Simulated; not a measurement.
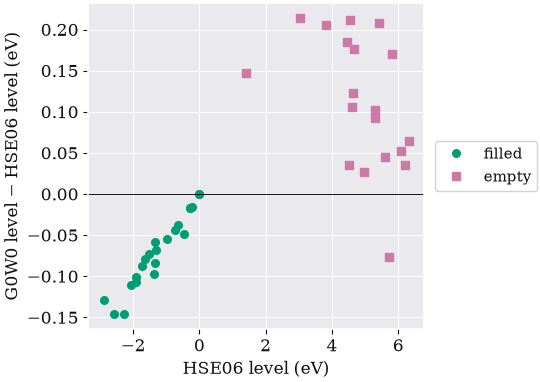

Change of each level from HSE06 to G0W0 against its HSE06 energy, both sets counted from their own valence top. Levels over 8 eV under the top or 5 eV above the conduction bottom aren't drawn.

System: InGaN2 (ordered alloy on wurtzite lattice), space group P3m1 (No. 156), 4 atoms in the cell, relaxed with r2SCAN; a = 3.359 Å, c = 5.505 Å (hexagonal axes). Starting point: HSE06, built-in PAW set, no spin polarisation, no spin-orbit coupling, 6×6×2 k mesh, 420 eV cutoff, fixed occupations. Many-body step: G0W0 with empty bands 202, screening cutoff 140 eV and frequency treatment contour deformation.

Q: By how much does the gap open?

A: Over the k points that were corrected, the smallest gap goes from 1.41 eV in HSE06 (direct at Γ) to 1.56 eV in G0W0 (direct at Γ), a change of +0.15 eV (+10 %).

Q: Is the correction a rigid shift of the empty levels?

A: Counted from the valence top, the lowest empty level moves by +0.15 eV at Γ, +0.21 eV at A and +0.03 eV at L; over the 11 points that were corrected the shifts run from −0.08 to +0.21 eV: a spread of 0.29 eV on a mean of 0.11 eV, so one scissor shift doesn't describe this level. Only two empty levels a point were corrected, so a higher one could drop under them. The top filled level also moves against the valence top, by −0.15 eV at K.

Q: Is the valence band stretched or squeezed?

A: Down to 2.9 eV under the top, the filled levels drop by about 0.05 eV more for each eV of depth, so the valence band is stretched by about 5 %.

| k point | HSE06 direct gap (eV) | G0W0 direct gap (eV) |
| --- | --- | --- |
| Γ | 1.41 | 1.56 |
| A | 4.11 | 4.33 |
| L | 6.16 | 6.27 |

The k mesh is coarse (spacing up to 0.57 Å⁻¹), so the values aren't converged, least of all with exact exchange. The filled d shell of Ga and In makes GW gaps converge slowly, so they lie under their value at the basis limit. The PAW data sets were made with another functional. The cell was built by a generator and needn't be a form met in nature. Bands, cutoffs and mesh are finite, so these values aren't at the basis limit.

Run time: the run behind this (4 atoms in its input) took 3.4 min of wall time on 2 threads of Arm Neoverse V1, with a peak memory of 1.2 GiB. Command: `dft run input.yaml --threads 2 --pin off --max-ram 3686MiB --backend cpu --events-out ev --progress --plain --runs-dir out`. The host was shared with other jobs. The program was a development build.
